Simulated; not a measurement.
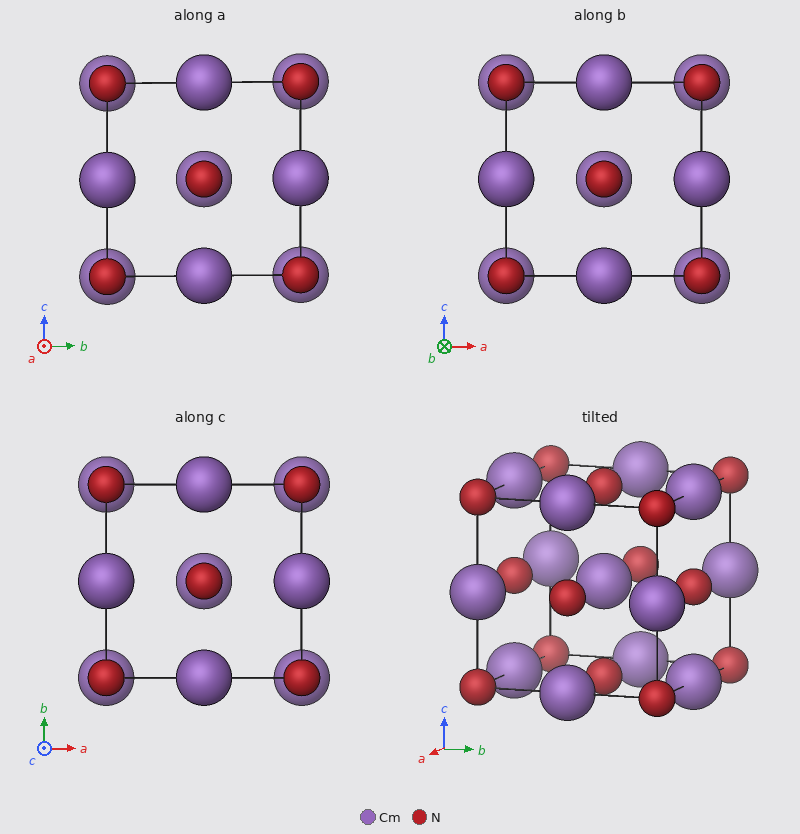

Drawn in the spheres-only manner and seen along the a axis, along the b axis, along the c axis and slightly off an axis. The drawn cell (a repeat of the simulation cell) is drawn as a box.

Lattice parameters: a = 5.0581 Å, b = 4.9983 Å, c = 4.9983 Å, α = 89.427°, β = 90.000°, γ = 90.000°.

Record the structure as a CIF in P1 with every atom of the cell.

Answer.
```cif
data_structure
_symmetry_space_group_name_H-M 'P 1'
_symmetry_Int_Tables_number 1
_cell_length_a 5.0581
_cell_length_b 4.9983
_cell_length_c 4.9983
_cell_angle_alpha 89.427
_cell_angle_beta 90.000
_cell_angle_gamma 90.000
_cell_volume 126.36
loop_
_atom_site_label
_atom_site_type_symbol
_atom_site_fract_x
_atom_site_fract_y
_atom_site_fract_z
_atom_site_occupancy
Cm1 Cm 0.5000 0.0000 0.0000 1
N1 N 0.5000 0.5000 0.0000 1
N2 N 0.5000 0.0000 0.5000 1
Cm2 Cm 0.0000 0.5000 0.0000 1
Cm3 Cm 0.0000 0.0000 0.5000 1
Cm4 Cm 0.5000 0.5000 0.5000 1
N3 N 0.0000 0.0000 0.0000 1
N4 N 0.0000 0.5000 0.5000 1
```

The initial geometry was a structure type filled with these elements by a generator (whether the compound takes this form wasn't checked). The cell was then strained or its atoms displaced on purpose. The program was used for an electronic-structure calculation on it.

Run time: the PBE single point behind this (4 atoms in its input) took 23 s (wall time) on 2 threads (processor not recorded). The program was a development build.
